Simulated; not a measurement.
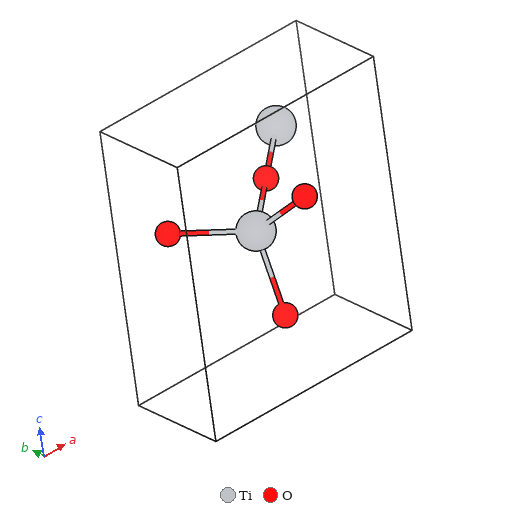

System: TiO₂, space group Fd-3m (No. 227) (cell built by us, not taken from a database). The picture shows the cell.

Input of the run:
```
crystal:
  lattice:
    - [0.0, 4.1972219452, 4.1972219452]
    - [4.1972219452, 0.0, 4.1972219452]
    - [4.1972219452, 4.1972219452, 0.0]
  atoms:
    - { symbol: Ti, position: [0.75, 0.75, 0.75] }
    - { symbol: Ti, position: [0.5, 0.5, 0.5] }
    - { symbol: O, position: [0.625, 0.625, 0.625] }
    - { symbol: O, position: [0.625, 0.625, 0.125] }
    - { symbol: O, position: [0.625, 0.125, 0.625] }
    - { symbol: O, position: [0.125, 0.625, 0.625] }
basis:
  ecutwfc: 420
kpoints:
  mp_grid: { grid: [6, 6, 6] }
hamiltonian:
  xc: pbe
scf:
  occupations: { method: fixed }
output:
  eigenvalues: true
phonons:
  method: dfpt
  dielectric: true
  rigid_motions: translations
  eigenvectors: true
  qmesh: [2, 2, 2]
  temperatures: { t_max: 1000, t_step: 100 }
  qpath:
    path:
      - [[0.0, 0.0, 0.0], [0.5, 0.0, 0.5], [0.625, 0.25, 0.625]]
      - [[0.375, 0.375, 0.75], [0.0, 0.0, 0.0], [0.5, 0.5, 0.5], [0.5, 0.25, 0.75], [0.5, 0.0, 0.5]]
    npoints: 8
```

Launched with:
```bash
dft run input.yaml --threads 1 --pin off --max-ram 2560MiB --backend cpu --events-out ev --progress --plain --runs-dir out
```

Method: harmonic phonon frequencies at the irreducible points of a q mesh with atoms at rest in the given cell, q in fractions of the reciprocal cell vectors, no long-range term at q = 0, imaginary frequencies are negative, the first points where there are many; plane waves with PAW datasets. Level: PBE, no spin polarisation.

- wave cutoff: 420 eV
- k mesh: 6×6×6
- occupations: fixed
- pressure: 0 GPa
- phonon method: linear response
- q mesh: 2×2×2

Predict the phonon frequencies at several wave vectors (in fractions of the reciprocal vectors of the given cell).

No frequency is imaginary, so the structure is stable to these displacements at the wave vectors computed. The highest mode among the wave vectors computed lies at 980.1 cm⁻¹, at (0 0 −0.5) (at the zone centre itself the field of polar modes is left out).

```
           at  frequency (cm⁻¹)
      (0 0 0)               0.0
      (0 0 0)               0.0
      (0 0 0)               0.0
      (0 0 0)              41.4
      (0 0 0)              41.4
      (0 0 0)              41.4
      (0 0 0)             278.7
      (0 0 0)             278.7
      (0 0 0)             297.4
      (0 0 0)             297.4
      (0 0 0)             297.4
      (0 0 0)             479.3
      (0 0 0)             479.3
      (0 0 0)             479.3
      (0 0 0)             626.9
      (0 0 0)             626.9
      (0 0 0)             626.9
      (0 0 0)             971.2
   (0 0 -0.5)              16.2
   (0 0 -0.5)              16.2
   (0 0 -0.5)              41.7
   (0 0 -0.5)             201.0
   (0 0 -0.5)             201.0
   (0 0 -0.5)             201.6
   (0 0 -0.5)             201.6
   (0 0 -0.5)             218.5
   (0 0 -0.5)             267.7
   (0 0 -0.5)             290.3
   (0 0 -0.5)             290.3
   (0 0 -0.5)             459.1
   (0 0 -0.5)             486.8
   (0 0 -0.5)             486.8
   (0 0 -0.5)             638.2
   (0 0 -0.5)             638.2
   (0 0 -0.5)             949.4
   (0 0 -0.5)             980.1
(0 -0.5 -0.5)              25.0
(0 -0.5 -0.5)              25.0
(0 -0.5 -0.5)             197.6
(0 -0.5 -0.5)             197.6
(0 -0.5 -0.5)             200.2
(0 -0.5 -0.5)             200.2
(0 -0.5 -0.5)             203.5
(0 -0.5 -0.5)             203.5
(0 -0.5 -0.5)             239.8
(0 -0.5 -0.5)             239.8
(0 -0.5 -0.5)             380.4
(0 -0.5 -0.5)             380.4
(0 -0.5 -0.5)             496.7
(0 -0.5 -0.5)             496.7
(0 -0.5 -0.5)             649.4
(0 -0.5 -0.5)             649.4
(0 -0.5 -0.5)             973.3
(0 -0.5 -0.5)             973.3
```

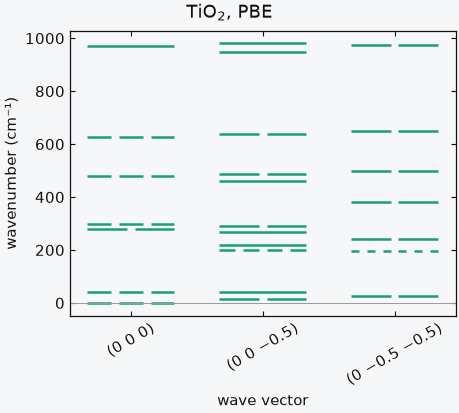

Imaginary frequencies are drawn as negative.

The PBE phonon run behind this needed 6.4 min of wall time on one thread of Arm Neoverse V2, with a peak memory of 1.4 GiB. The host was shared, and the program was a development build.
